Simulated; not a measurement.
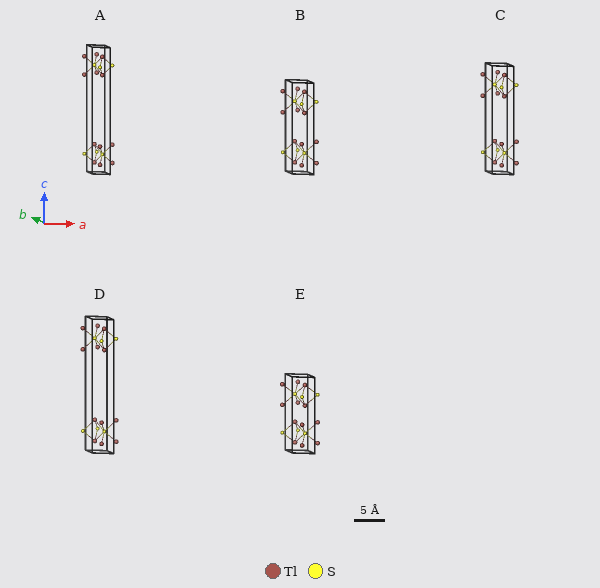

5 geometries from one relaxation of crystalline Tl2S (built on the Te2Mo-164 type type), in shuffled order. The picture is a ball-and-stick view of the cell of the calculation, seen slightly off an axis.

Computed with DFT, PBEsol, plane waves, PAW. (plane-wave cutoff 420 eV; k-point mesh 9 × 9 × 2; occupations fermi dirac; smearing width 0.03 eV; no spin polarisation; cell and atoms relaxed; force threshold 0.01 eV/Å; at most 120 steps)

Q: Order the frames from highest to lowest energy.

A: A, D, C, B, E. They are steps 0, 4, 11, 19, 37, at +1622 meV per atom, +63.2 meV per atom, +52.7 meV per atom, +48.0 meV per atom relative to the last. The largest moves relative to the cell, 2.12 Å, are those of Tl atoms. By element the largest moves are Tl 2.12 Å, S 1.29 Å. The volume changes by −4.3 %, with a = b 3.123 → 3.942 Å (+26.2 %), c 21.765 → 13.070 Å (−39.9 %). Among the contacts that change: S–Tl 2.390 → 2.886 Å. Bond angles that change, for instance: Tl–S–Tl 82.1° → 75.9°, Tl–S–Tl 81.5° → 86.2°, S–Tl–S 81.6° → 86.2°. The space group (tolerance 0.01 Å) goes from P-3m1 (No. 164) to P6_3/mmc (No. 194). The energy falls by 1622 meV per atom in 32 accepted moves (37 points after the start). The largest force component goes from 7.3 to 0.0035 eV/Å. The pressure goes from 38.20 to 0.00 GPa. The line search rejected the trial steps at points 12, 23, 28 of the run, counted from 0. At 2 points the geometry stayed and the basis and grid were re-selected for the new cell (energy shift of 21.8 meV per atom at most each time).

The PBEsol relaxation behind this (6 atoms in its input) took 1.7 min on 2 threads of AMD EPYC 7R13 (Zen 3), with a peak memory of 0.68 GiB. Command: `dft run input.yaml --threads 2 --pin off --max-ram 29491MiB --backend cpu --events-out ev --progress --plain --runs-dir out`. The host was shared, so the time is rough. The program was a development build.
